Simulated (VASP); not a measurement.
SnS2

```
Sn S
1.0
     3.66145    0.00000    0.00000
    -1.83073    3.17091    0.00000
     0.00000    0.00000   18.05281
Sn S
3 6
Direct
  0.00000 0.00000 0.00000
  0.66667 0.33333 0.33333
  0.33333 0.66667 0.66667
  0.00000 0.00000 0.25234
  0.66667 0.33333 0.58567
  0.33333 0.66667 0.91901
  0.66667 0.33333 0.08099
  0.33333 0.66667 0.41433
  0.00000 0.00000 0.74766
```

Space group R-3m; started from the CdCl2 (3R octahedral) bulk prototype, which need not be the ambient phase.

Computed with VASP, DFT, LDA, plane waves, PAW.

The density is the valence pseudo-density of a PAW calculation; it isn't the true density close to the nuclei.

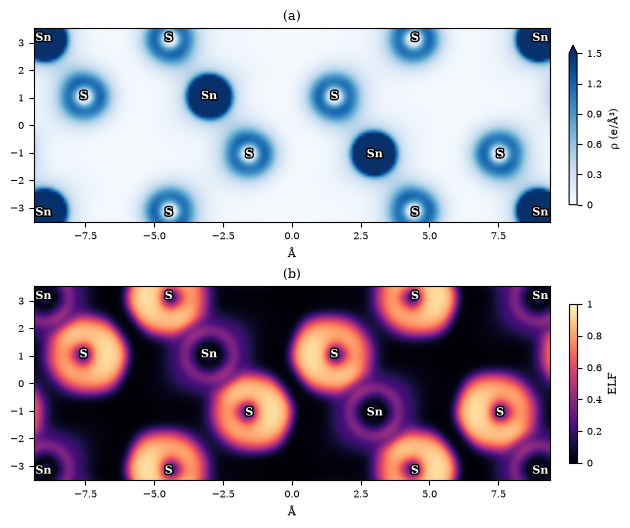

Figure 1. (a) valence pseudo-density; (b) ELF on the (110) plane of the conventional cell.

What does the map show?

Answer. The plane passes through Sn and S nuclei. Sn–S (2.57 Å): ρ is about 0.45 e/Å³ halfway; the ELF peaks at about 0.85 in the valence shell of S, 0.8 Å from its nucleus, and drops to about 0.40 between the two atoms. Between the atoms the lowest density in this plane is 0.008 e/Å³. The ELF also peaks beside S, away from the bonds: lone-pair regions.

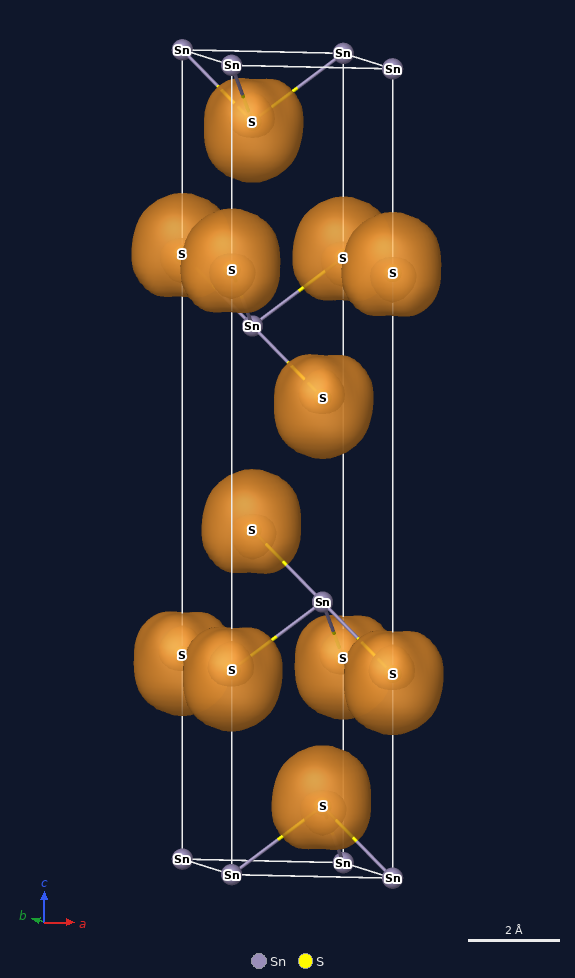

Figure 2. Isosurface of the electron localisation function at 0.75 (orange), seen at an oblique angle. Core shells and regions of very low density are left out. Sticks mark near contacts.

Describe the localisation domains.

Answer. The ELF exceeds this value in six regions wrapped around S (the valence shell of each), counted in one cell of 9 atoms. Any copies at cell faces, edges or corners count once.

Does the calculation give a band gap?

Answer. It is gapped, with a Kohn–Sham gap of 0.92 eV at the computed k-points (the band edges may lie off the mesh, which would make the gap smaller).

Cost: the LDA single point behind this (3 atoms in its input) took 3.8 min (wall time) on one MPI rank of Intel Xeon Platinum 8488C. Launch command: `mpirun -np 1 vasp_std`. The host was shared with other jobs.
